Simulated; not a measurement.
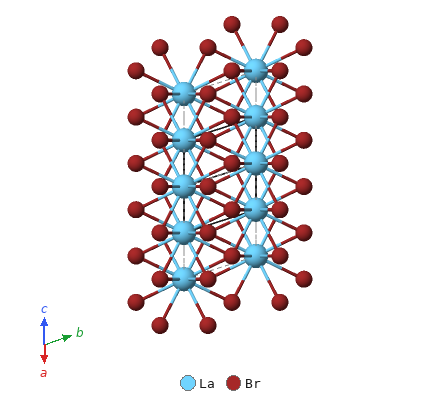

LaBr₂ (P6/mmm, No. 191): coordinates from a relaxation with the program, DFT, PAW plane waves, pbesol; the starting structure was generated, so it need not be a known form of this composition.

```
La Br
1.0
     5.19502    0.00000    0.00000
    -2.59751    4.49902    0.00000
     0.00000    0.00000    3.48789
La Br
1 2
Cartesian
  0.0000 0.0000 0.0000
  0.0000 2.9993 1.7439
  2.5975 1.4997 1.7439
```

> What will a Z-contrast image along [101] show? Simulated incoherent Z contrast: every atom adds Z^1.7 spread by a probe of 0.78 Å full width; channelling and multiple scattering are left out. The probe carries 25 % of its weight in a tail 2.5 times as wide.

The columns repeat on a centred rectangular net of 2.90 × 9.00 Å (plane group c2mm). The brightest columns hold 1 La per repeat; in falling brightness follow 1 Br (about 45 %). Brightness is counted from the darkest point of the image. The closest visible columns (La and Br) are 1.50 Å apart in projection. Along the beam the structure repeats every 6.26 Å (by the cell; the image doesn't show it).

```
column  atoms along the beam per repeat  peak brightness
    La                             1 La            100 %
    Br                             1 Br             45 %
```

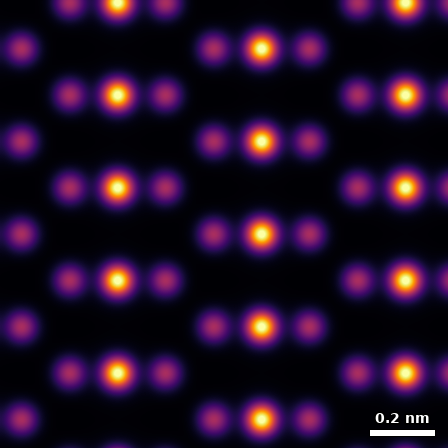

The simulated image.

Time and hardware: the run behind this (3 atoms in its input) took 23 s on 2 threads of Arm Neoverse V1. Command: `dft run input.yaml --threads 2 --pin off --max-ram 3584MiB --backend cpu --events-out ev --progress --plain --runs-dir out`. The host was shared, so the time is rough. The program was a development build.
